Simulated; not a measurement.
Ti₂₄O₄₈H (charge −1): geometry relaxation (part 2 of 2)

Continued. System: Ti₂₄O₄₈H (defect cell, 73 atoms in the cell, total charge −1). Method: DFT, PBEsol, PAW, plane waves; cutoff 420 eV, 1×1×1 k-mesh, Fermi–Dirac smearing of 0.01 eV.

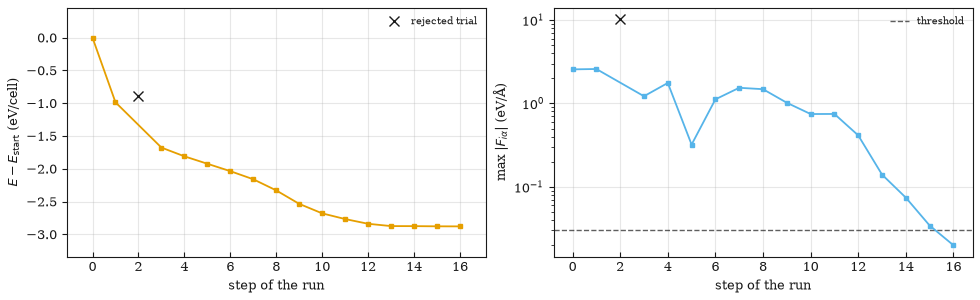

Progress of the relaxation, step by step (the first geometry is step 0 here and step 1 in the log).

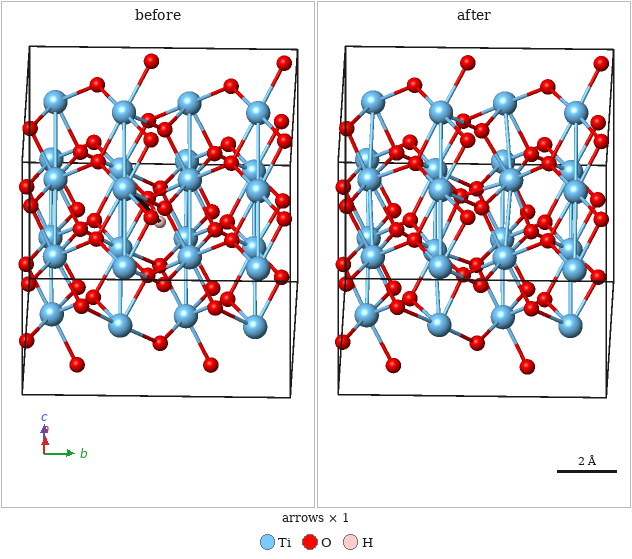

Before (left) and after (right) the relaxation, at one scale (ball-and-stick view of the cell of the calculation (origin shifted), seen at an oblique angle). The black arrows give the displacements, at true length. The atom that moves furthest is H73 (1.66 Å). By element the largest moves are H 1.66 Å, O 0.24 Å, Ti 0.19 Å. The cell doesn't change. Among the contacts that change: O37–H73 1.237 → 0.996 Å, Ti13–O37 1.953 → 2.111 Å, Ti15–O37 1.965 → 2.117 Å, Ti13–O26 1.969 → 1.847 Å. Among the angles that change: Ti13–O37–H73 167.8° → 101.0°, Ti15–O37–H73 68.2° → 100.6°, Ti10–O37–H73 63.2° → 91.8°. Over 16 geometry steps the energy falls by 2.878 eV per cell of the calculation. Largest force component: 2.6 eV/Å at the start, 0.02 eV/Å at the end. The line search rejected the trial step at point 2 (counted from 0) and went back. (Atoms are counted from 1 in the order of the input.)

```
SCF converged after 10 iterations
Free energy (F): -86399.532223 eV
Harris-Foulkes:  -86399.532223 eV  (|F-HF|=5.60e-8)
Internal energy: -86399.522433 eV  (E = F + TS)
E sigma→0 (E₀):  -86399.527328 eV
Entropy (-TS):   -0.009790 eV (-0.134 meV/atom)
Fermi energy:    11.294339 eV
--- Per-component energies (eV) ---
  E_band       = -4603.492077
  E_kinetic    = 14981.205452
  E_local      = -36880.731351  (includes V_loc(G=0)·N_el)
  E_nonlocal   = 2418.936505
  E_hartree    = 14028.971940
  E_xc         = -5865.899675
  E_vxc        = -7468.000464  (∫ρ·V_xc dr)
  E_paw        = -31796.258929  (= ΣΔE_a)
  E_vpaw       = -5712.965070  (= ΣTr[D̂ρ^β])
  E_aug_tail   = 0.119234  (compensation charges beyond the density's cutoff)
  E_ewald      = -43290.904653
  E_core_change = 5.039043  (= ΣΔE_core)
  E_smearing   = -0.009790  (= −TS)
  E_closure    = 0.000000  (closes the sum)
  E_deformation_potential = -19.077497  (in the stress; not in F)
  Σ components = -86399.532223   (vs F -86399.532223, Δ=0.00e0)
--- Forces (eV/Å), atoms counted from 1 ---
  atom   1  Ti     0.00445081     0.01250131     0.00737400
  atom   2  Ti    -0.00523288     0.00429325    -0.00531464
  atom   3  Ti     0.00452447     0.00319386     0.00408014
  atom   4  Ti    -0.00007422    -0.00798890     0.00342907
  atom   5  Ti    -0.00240511    -0.00602680     0.00538264
  atom   6  Ti     0.00020735    -0.00556933    -0.00645387
  atom   7  Ti    -0.00025396     0.00078949     0.00449670
  atom   8  Ti     0.00039795    -0.00116630     0.00306734
  atom   9  Ti     0.00322521    -0.00541152    -0.01288038
  atom  10  Ti     0.00242095     0.01416884     0.00552348
  atom  11  Ti    -0.00078158     0.00155170     0.00362184
  atom  12  Ti     0.00196016     0.00728732    -0.00588878
  atom  13  Ti    -0.00278110    -0.00394292     0.00328116
  atom  14  Ti    -0.00488989    -0.01105654     0.01782612
  atom  15  Ti     0.00545484    -0.00313505     0.00053760
  atom  16  Ti    -0.00166239     0.01139768    -0.00431975
  atom  17  Ti    -0.00653308     0.00084624    -0.00177400
  atom  18  Ti    -0.00493231     0.01991816    -0.00337576
  atom  19  Ti     0.00397190    -0.01194472    -0.00088500
  atom  20  Ti     0.00472591    -0.01246814    -0.00371051
  atom  21  Ti     0.00614147    -0.00651168     0.00090735
  atom  22  Ti     0.00018943     0.01142816    -0.00438943
  atom  23  Ti    -0.00017862     0.00852562    -0.00301911
  atom  24  Ti     0.00318800    -0.00202925    -0.00811178
  atom  25  O     -0.00182851     0.00391532    -0.00227156
  atom  26  O     -0.00089348     0.00292984    -0.00098985
  atom  27  O     -0.00633135     0.00960852     0.00105207
  atom  28  O      0.00083813    -0.00474270     0.00822386
  atom  29  O     -0.00199540     0.00115855     0.00329891
  atom  30  O     -0.00168390    -0.00367329    -0.00473561
  atom  31  O      0.00174223    -0.00197660     0.00626707
  atom  32  O     -0.00336896    -0.00092365    -0.00049318
  atom  33  O     -0.00102640    -0.00462475    -0.00339566
  atom  34  O     -0.00197744    -0.00402696     0.00827561
  atom  35  O     -0.00324994    -0.00889445    -0.00305082
  atom  36  O     -0.00713496    -0.00741216     0.00580330
  atom  37  O     -0.00273868    -0.01793411    -0.00285680
  atom  38  O      0.00371366     0.00051796    -0.00236741
  atom  39  O     -0.00129488     0.00103927    -0.01537899
  atom  40  O     -0.00087846    -0.00258369     0.00243110
  atom  41  O      0.00620387     0.00626799    -0.00138410
  atom  42  O      0.00663608    -0.00087734     0.00349520
  atom  43  O      0.00429841     0.00179635    -0.00148983
  atom  44  O      0.00013635     0.00746283    -0.00328080
  atom  45  O      0.00006524     0.00480541     0.00301544
  atom  46  O     -0.00588907    -0.00481837     0.00296914
  atom  47  O      0.00013295    -0.00264816    -0.00035084
  atom  48  O     -0.00370259     0.00157542     0.00105522
  atom  49  O     -0.00123558     0.00492926     0.00732678
  atom  50  O     -0.00015121     0.00292679    -0.00014254
  atom  51  O     -0.00424250     0.00153765    -0.00940054
  atom  52  O      0.00505859    -0.00414293     0.00269325
  atom  53  O     -0.00194613    -0.00439978    -0.00042279
  atom  54  O      0.00651699    -0.01178133    -0.00492721
  atom  55  O     -0.00591662    -0.00401357    -0.00209113
  atom  56  O     -0.00154417    -0.00062933    -0.00226182
  atom  57  O      0.00399207    -0.00365008     0.00187143
  atom  58  O      0.00386388     0.00268444    -0.00054473
  atom  59  O     -0.00273339     0.00161452    -0.00097492
  atom  60  O      0.00332935     0.00326786     0.00490942
  atom  61  O      0.00259257     0.00065418    -0.00199764
  atom  62  O      0.00348907     0.00927114     0.00157818
  atom  63  O     -0.00418828     0.00365068     0.00640382
  atom  64  O     -0.00199720    -0.00660692    -0.00727227
  atom  65  O      0.00466055    -0.00257369    -0.00124771
  atom  66  O      0.00056461     0.00039097     0.00919038
  atom  67  O     -0.00298506    -0.00093457     0.00062362
  atom  68  O     -0.00105367    -0.00043997    -0.00122713
  atom  69  O     -0.00286876    -0.00025393    -0.00532425
  atom  70  O      0.00164633     0.00289909    -0.00184595
  atom  71  O      0.00508023     0.00005383    -0.00459239
  atom  72  O     -0.00317379     0.00978208     0.00622999
  atom  73  H      0.00231822     0.00115374     0.00020439
  max |Σ_I F_I| component: 1.82e-5 eV/Å
--- Charged-cell corrections in eV (Makov–Payne, q = -1.000 e, ε = 100.000) ---
  F (periodic)     = -86399.532223  (uncorrected; the corrections below are reported, never added to it)
  E_corr1          = +0.022537  (monopole, q²α_M/2εL)
  F Makov-Payne    = -86399.509686  (F + E_corr1; no measured alignment; for a localised charge, not one spread in a band: unchecked)
--- Band table (eV) ---
  k-point 0: bands = ["-47.2501", "-47.2487", "-47.2341", "-47.2287", "-47.2271", "-47.2209", "-47.2156", "-47.2113", "-47.2085", "-47.2058", ... 152 levels left out ..., "4.3843", "4.4200", "4.4448", "4.4645", "4.5114", "4.5369", "4.5549", "4.5712", "4.6212", "4.6542", "4.7101", "4.7498", "4.7830", "4.8074", "4.8163", "4.8507", "4.9042", "4.9238", "4.9466", "4.9565", "4.9722", "4.9862", "5.0086", "5.0200", "5.0846", "5.0944", "5.1506", "5.1931", "5.2270",
      "5.2612", "5.2650", "5.2953", "5.3360", "5.3595", "5.4056", "5.4506", "5.4729", "5.4840", "5.4989", "5.5601", "5.6303", "5.7071", "5.7860", "5.8800", "5.9378", "5.9727", "5.9969", "6.0078", "6.0854", "6.1101", "6.1525", "6.1669", "6.2170", "6.2720", "6.2937", "6.3335", "6.3485", "6.3635", "6.3773", "6.4007", "6.4240", "6.4826", "6.5048", "6.5489", "6.5737", "6.6230", "6.6732", "6.6801", "6.7347",
      "6.7517", "6.7675", "6.7920", "6.8178", "6.8600", "6.8798", "6.9205", "6.9694", "6.9753", "7.0351", "7.0726", "7.1016", "7.1420", "7.1720", "7.1987", "7.2179", "7.2440", "7.3141", "7.3718", "7.4082", "7.4564", "7.4687", "7.4931", "7.5068", "7.5183", "7.5468", "7.5521", "7.5697", "7.5779", "7.6160", "7.6520", "7.6713", "7.7023", "7.7345", "7.7441", "7.7671", "7.7999", "7.8184", "7.8500", "7.9123",
      "8.0360", "8.0502", "8.1146", "8.1475", "8.1641", "8.1854", "8.1984", "8.2227", "8.2933", "8.3469", "8.3858", "8.3969", "8.4391", "8.5172", "8.5884", "8.6313", "8.9513", "11.2667", "11.3258", "11.3348", "11.3669", "11.4590", "11.5004", "11.5713", "11.6054", "11.6150", "11.6555", "11.6689", "11.6940", "11.7028", "11.7224", "11.7694", "11.7843", "11.8694", "11.9067", "11.9192", "11.9286", "11.9553", "11.9603", "12.0027",
      "12.0403", "12.0724", "12.0845", "12.0892", "12.1174", "12.1444", "12.1709", "12.1859", "12.2486", "12.2930", "12.3015", "12.3319", "12.3673", "12.3879", "12.3966", "12.4174", "12.4366", "12.4623", "12.4964", "12.5174", "12.5300", "12.5416", "12.5561", "12.5803", "12.5947", "12.6095", "12.6196", "12.6340", "12.6575", "12.6687", "12.7012", "12.7838", "12.8092", "12.8262", "12.8529", "12.8882", "12.9504", "12.9839", "13.0216", "13.0890",
      "13.1127", "13.1980", "13.2304", "13.2409", "13.2524", "13.2817", "13.3110", "13.3826", "13.7547", "14.1179", "14.2863"]
--- Relaxed structure (17 steps of the walk, 16 accepted, 0 SCFs on fresh bases) ---
  F+E_penalty+E_count = -86399.53222287 eV   max|allowed force component| = 1.992e-2 eV/Å
  atoms:
    - { symbol: Ti, position: [-0.004923120417546377, 1.0031694410111045, 0.9980652893102933] }
    - { symbol: Ti, position: [0.9985550486943635, 0.9974738710183536, 0.33300073929701435] }
    - { symbol: Ti, position: [0.9988122294330553, 0.9959086999195932, 0.6637264927126053] }
    - { symbol: Ti, position: [0.9982530002335294, 0.5011547651498408, -0.0018015283081571783] }
    - { symbol: Ti, position: [0.9978010451196352, 0.5042865176997748, 0.3325076124424931] }
    - { symbol: Ti, position: [-0.0031023832633280046, 0.5036966218755639, 0.6634841940487147] }
    - { symbol: Ti, position: [0.49768792612397555, -0.007526709155531906, 0.9984220809615669] }
    - { symbol: Ti, position: [0.49730471967920803, 1.0062497722256418, 0.33102657922998824] }
    - { symbol: Ti, position: [0.49626876521279556, 1.0050947171387994, 0.6659329033916643] }
    - { symbol: Ti, position: [0.5048754129898131, 0.5208743661235415, -0.0006207504882921669] }
    - { symbol: Ti, position: [0.501543435642968, 0.49790266256127497, 0.33140681712068404] }
    - { symbol: Ti, position: [0.5013056503421633, 0.4965187898944828, 0.6672451716469868] }
    - { symbol: Ti, position: [0.23811137891598913, 0.245093086883094, 0.17250289455075696] }
    - { symbol: Ti, position: [0.2529790025892015, 0.2597447289113453, 0.49835619545718624] }
    - { symbol: Ti, position: [0.2371239882331484, 0.24428983453591033, 0.8246520858700653] }
    - { symbol: Ti, position: [0.24588732070401434, 0.7518600813156665, 0.1670558823439283] }
    - { symbol: Ti, position: [0.2567468957067141, 0.7490516371310291, 0.49898916276746064] }
    - { symbol: Ti, position: [0.24538111655102476, 0.7496040189353983, 0.831114886941958] }
    - { symbol: Ti, position: [0.7487824359668419, 0.2524217931412908, 0.16480465522234952] }
    - { symbol: Ti, position: [0.7531535840031677, 0.24978818208306441, 0.49837705901348595] }
    - { symbol: Ti, position: [0.7480886823179191, 0.25085709117598143, 0.8317520377445791] }
    - { symbol: Ti, position: [0.7534540580788021, 0.7566901504798818, 0.1677394632460465] }
    - { symbol: Ti, position: [0.7386805705697508, 0.7510734547109181, 0.49836688583506167] }
    - { symbol: Ti, position: [0.7520972856466944, 0.7548857070264027, 0.8287759002148165] }
    - { symbol: O, position: [0.1509140031762856, 0.154241446866732, 0.99916412565348] }
    - { symbol: O, position: [0.15069169340398472, 0.15320201267307934, 0.3350713297252009] }
    - { symbol: O, position: [0.15067588238047958, 0.15286468651043603, 0.6614267144106841] }
    - { symbol: O, position: [0.14767910045621319, 0.6566238742649686, 0.99873717472164] }
    - { symbol: O, position: [0.14951401509005383, 0.655258493140939, 0.3319034442546006] }
    - { symbol: O, position: [0.14936141697807806, 0.6552731018803285, 0.6649440181568343] }
    - { symbol: O, position: [0.6414454212395383, 0.16127890337950485, -0.0013677605998929378] }
    - { symbol: O, position: [0.6486240971970528, 0.1565545703368493, 0.33191688428654514] }
    - { symbol: O, position: [0.6486043304285317, 0.15629001096283332, 0.6651652054617362] }
    - { symbol: O, position: [0.653669905012328, 0.6579349466944117, -0.0012151621548019953] }
    - { symbol: O, position: [0.651881949848326, 0.6537958163242078, 0.32979129345139635] }
    - { symbol: O, position: [0.65174090215589, 0.6536212132562221, 0.6669072777532764] }
    - { symbol: O, position: [0.36662257506975837, 0.33674708400687914, 0.998427543812815] }
    - { symbol: O, position: [0.3487328971676438, 0.34649451254349595, 0.3296859863098409] }
    - { symbol: O, position: [0.3482295665311056, 0.34645515959121065, 0.6679443899704239] }
    - { symbol: O, position: [0.3471008660524288, 0.8475675465806086, 0.9985089820512223] }
    - { symbol: O, position: [0.34610081273849036, 0.8497303702386348, 0.33134940055948614] }
    - { symbol: O, position: [0.345974080449768, 0.8498469446684689, 0.6660130840902828] }
    - { symbol: O, position: [0.8468372553201161, 0.3493070856978342, -0.0015314485677248686] }
    - { symbol: O, position: [0.8470273997286284, 0.3499281848184909, 0.33175337010751405] }
    - { symbol: O, position: [0.8471588340577655, 0.3496003093489451, 0.6657183245066712] }
    - { symbol: O, position: [0.8508017008631269, 0.8477564733094909, -0.0020438747091941663] }
    - { symbol: O, position: [0.8482658616879823, 0.8475724065823008, 0.3344110045275716] }
    - { symbol: O, position: [0.8483979620803981, 0.8472385290705733, 0.6635464206224589] }
    - { symbol: O, position: [0.10089606099217, 0.40321995426171603, 0.16300516924189318] }
    - { symbol: O, position: [0.09938993168719108, 0.40500938386046975, 0.49878053694128915] }
    - { symbol: O, position: [0.10087188157509429, 0.40291443261642107, 0.8342336135827615] }
    - { symbol: O, position: [0.09699961137906356, 0.9058732154166476, 0.16536426535330992] }
    - { symbol: O, position: [0.09602700485787735, 0.9037271913835307, 0.498284905514041] }
    - { symbol: O, position: [0.09715798626816023, 0.9062234004726787, 0.831965644007339] }
    - { symbol: O, position: [0.5983179827085939, 0.40816292058371484, 0.16416652380431307] }
    - { symbol: O, position: [0.5976958605399609, 0.40504411981331817, 0.4987311636497734] }
    - { symbol: O, position: [0.5985010293102352, 0.4078486178133677, 0.8327911712600967] }
    - { symbol: O, position: [0.6001214386787931, 0.9049543498842276, 0.16563538008604406] }
    - { symbol: O, position: [0.5959094054790349, 0.9030294922183997, 0.4985250245759545] }
    - { symbol: O, position: [0.5995114946727287, 0.9046427592827451, 0.8314457823211151] }
    - { symbol: O, position: [0.3988438635342475, 0.09683755460934632, 0.16423421067235183] }
    - { symbol: O, position: [0.40027151360341634, 0.09931698295161182, 0.49842145519362063] }
    - { symbol: O, position: [0.39857235655155404, 0.09669836162028013, 0.8330458005169316] }
    - { symbol: O, position: [0.39868362528305157, 0.5987787679895528, 0.1649138286057065] }
    - { symbol: O, position: [0.40127646754419594, 0.5991704507882439, 0.4986589546501282] }
    - { symbol: O, position: [0.3986294558184461, 0.5985116165956444, 0.832267081323184] }
    - { symbol: O, position: [0.8987467792781693, 0.09943272081084267, 0.16516168258326663] }
    - { symbol: O, position: [0.8992445761795738, 0.09814558295452872, 0.4983697223233352] }
    - { symbol: O, position: [0.8990470892085163, 0.09958815983128826, 0.8319879585909111] }
    - { symbol: O, position: [0.9013835233105146, 0.5983259612149632, 0.16528560676158915] }
    - { symbol: O, position: [0.9006225364756921, 0.5976768164170752, 0.4986075733319144] }
    - { symbol: O, position: [0.9015890423049712, 0.5985154222351751, 0.8318218945760119] }
    - { symbol: H, position: [0.4512389045708759, 0.26894279983434377, 0.9978136115577989] }
--- Löwdin populations: 73 sites ---
  site symbol       q [e]
     0     Ti     10.6973
     1     Ti     10.6941
     2     Ti     10.6934
     3     Ti     10.6950
     4     Ti     10.6894
     5     Ti     10.6905
     6     Ti     10.7079
     7     Ti     10.6926
     8     Ti     10.6914
     9     Ti     10.7017
    10     Ti     10.6925
    11     Ti     10.6947
    12     Ti     10.7061
    13     Ti     10.7110
    14     Ti     10.7037
    15     Ti     10.6971
    16     Ti     10.7012
    17     Ti     10.7004
    18     Ti     10.7021
    19     Ti     10.6988
    20     Ti     10.7009
    21     Ti     10.7002
    22     Ti     10.7020
    23     Ti     10.7018
    24      O      6.6361
    25      O      6.6069
    26      O      6.6081
    27      O      6.6367
    28      O      6.6334
    29      O      6.6339
    30      O      6.6691
    31      O      6.6372
    32      O      6.6381
    33      O      6.6190
    34      O      6.6279
    35      O      6.6273
    36      O      6.6792
    37      O      6.6244
    38      O      6.6243
    39      O      6.6367
    40      O      6.6347
    41      O      6.6352
    42      O      6.6360
    43      O      6.6373
    44      O      6.6368
    45      O      6.6318
    46      O      6.6227
    47      O      6.6231
    48      O      6.6492
    49      O      6.6421
    50      O      6.6497
    51      O      6.6402
    52      O      6.6247
    53      O      6.6384
    54      O      6.6447
    55      O      6.6356
    56      O      6.6451
    57      O      6.6409
    58      O      6.6427
    59      O      6.6409
    60      O      6.6556
    61      O      6.6330
    62      O      6.6559
    63      O      6.6390
    64      O      6.6491
    65      O      6.6396
    66      O      6.6508
    67      O      6.6353
    68      O      6.6495
    69      O      6.6349
    70      O      6.6246
    71      O      6.6350
    72      H      0.6309
  spilling = 0.003479 (of n_electrons = 578.000000)
```

### Key numbers

```csv
quantity,value
outcome,converged
electrons treated,578
free energy,−86399.5322 eV
Fermi energy,11.294 eV
largest force (length of the vector) at the end,0.022 eV/Å
wall time,91 s (CPU time 11 min)
peak memory,1.8 GiB
```

The k-point mesh may be coarse for a cell of this size, so the results may not be converged.
